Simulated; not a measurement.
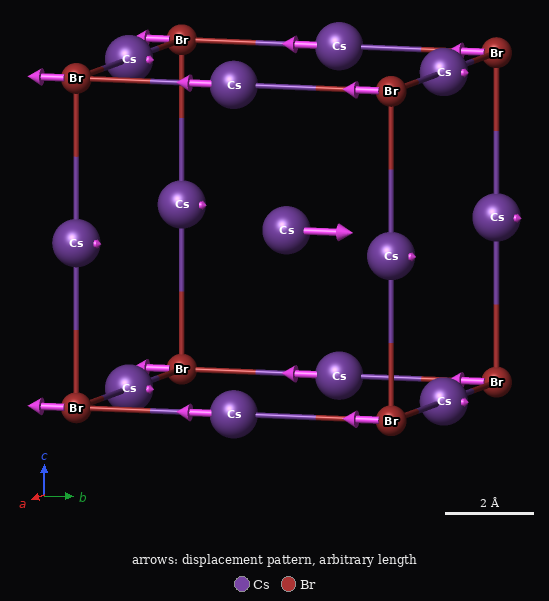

Phonons of crystalline Cs4Br (a generated structure), at the zone centre. The optical levels lie at 24 (×3), 27 (×3), 40 (×3), 48 (×3) cm⁻¹. One mode is drawn. The pink arrows are the displacements of the atoms (eigenvector over the root of the mass), of arbitrary overall length and sign. A ball-and-stick model of the cell of the calculation, seen slightly off an axis.

Computed with an electronic-structure code, DFT PBE, scalar-relativistic, plane waves, PAW. Settings: plane-wave cutoff 420 eV; k-point mesh 6 × 6 × 6; occupations fermi dirac; smearing width 0.15 eV; no spin polarisation.

The frequencies depend somewhat on the k-mesh and the smearing.

**Which of these frequencies is the drawn mode's?**

The level at 24 cm⁻¹. This is the T₁u mode (triply degenerate; one member of the set is drawn), the lowest optical level, infrared-active by symmetry. All motion is along b; it mainly bends the Br–Cs bonds; the kinetic energy is shared as Cs 83 %, Br 17 %. In this calculation the crystal has no gap, so free carriers would screen its infrared response.

Cost: the PBE phonon run behind this took 7.9 min of wall time on one thread of Intel Xeon 6975P-C (Granite Rapids), with a peak memory of 2.8 GiB. The command was `dft run input.yaml --threads 1 --pin off --max-ram 3072MiB --backend cpu --events-out ev --progress --plain --runs-dir out`. The host was shared, so the time is rough. The program was a development build.
